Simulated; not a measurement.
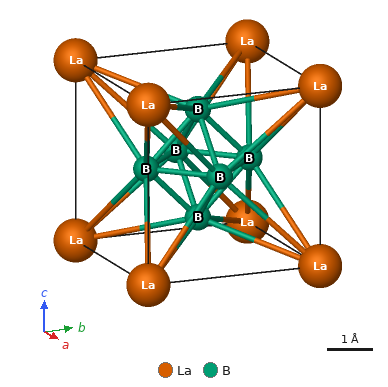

A ball-and-stick rendering, viewed slightly off an axis. The lines enclose the conventional unit cell; boundary atoms appear with their images. Cell: a = 4.15 Å, b = 4.15 Å, c = 4.15 Å, α = 90.00°, β = 90.00°, γ = 90.00°.

Its origin is a structure type known for this compound. Earlier steps of the study may have refined or changed the cell and positions. It was run through an electronic-structure code as a DFT input.

### What is this?

It has the composition LaB$_{6}$. It is primitive cubic, space group Pm-3m (No. 221). Prototype: CaB₆ type. The cell has 7 atoms, namely 1 La, 6 B. La is linked to 24 B at about 3.1 Å. B bonds to five B and four La (about 1.7 to 1.8 Å to B, 3.1 Å to La). The bonds build a three-dimensional framework.

Electronic-structure method: DFT PBE, scalar-relativistic, plane waves, PAW. Parameters: E_cut = 420 eV, an 8×8×8 k-point grid, Gaussian smearing of 0.05 eV, no spin polarisation.

### How large a gap does the method give, if there is one?

No gap: in this calculation bands cross the Fermi level.

### What net charge does each kind of atom have (Bader)?

La +1.69 e; B -0.28 e.

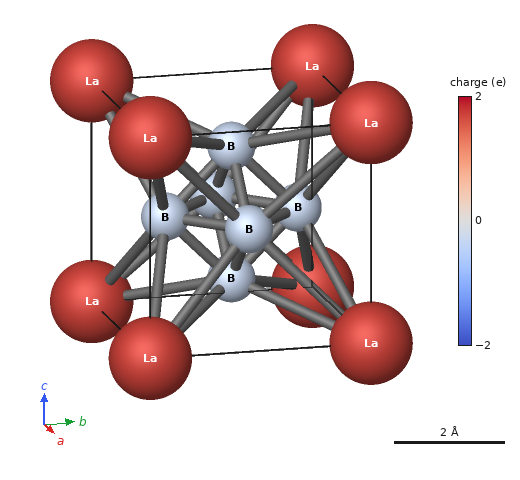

The atoms coloured by those charges. The run's cell of 7 atoms is drawn.

### Is the structure in equilibrium?

Yes. All forces vanish to within 0.01 eV/Å. The pressure is 0.0 GPa, close to zero.

The PBE single point behind this (7 atoms in its input) took 15 s of wall time on 4 threads of Arm Neoverse V1, with a peak memory of 0.43 GiB. Command: `dft run input.yaml --threads 4 --pin off --max-ram 8192MiB --backend cpu --events-out ev --progress --plain --runs-dir out`. The host was shared, and the program was a development build.
